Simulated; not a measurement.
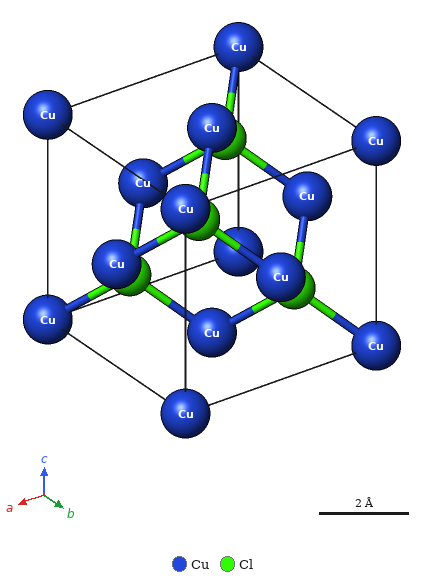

Normal modes of crystalline CuCl (a generated structure) at a fixed volume, space group F-43m (No. 216), at the zone centre. The picture is a ball-and-stick view of the conventional cell (4 times the calculation's cell), seen from a free direction. Lengths and directions refer to the drawn axes.

Method: DFT r2SCAN+D3(BJ), scalar-relativistic, plane waves, PAW. Settings: plane-wave cutoff 500 eV; k-point mesh 10 × 10 × 10; occupations fixed; no spin polarisation.

Frequencies are those without the non-analytic (LO–TO) term.

> Which optical modes does it have, at what frequencies, and is it stable there?

The calculation's cell holds 2 atoms, so there are 3 optical modes, in 1 level. The optical modes span T₂. No level is unstable.

| level | symmetry | frequency (cm⁻¹) | activity |
| --- | --- | --- | --- |
| 1 | T₂ | 170 | infrared- and Raman-active |

The modes drawn as arrows (one member of each degenerate set):

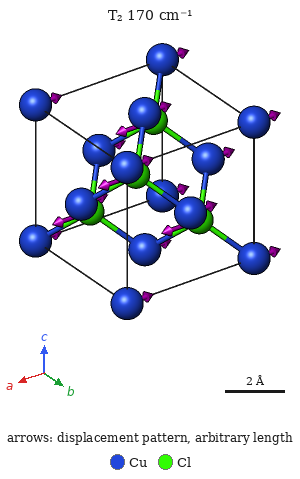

Timing: the r2SCAN+D3(BJ) phonon run behind this took 8.5 min (wall time) on one thread of Arm Neoverse N1, with a peak memory of 1.4 GiB. The command was `dft run input.yaml --threads 1 --pin off --max-ram 2560MiB --backend cpu --events-out ev --progress --plain --runs-dir out`. The host was shared, so the time is rough. The program was a development build.
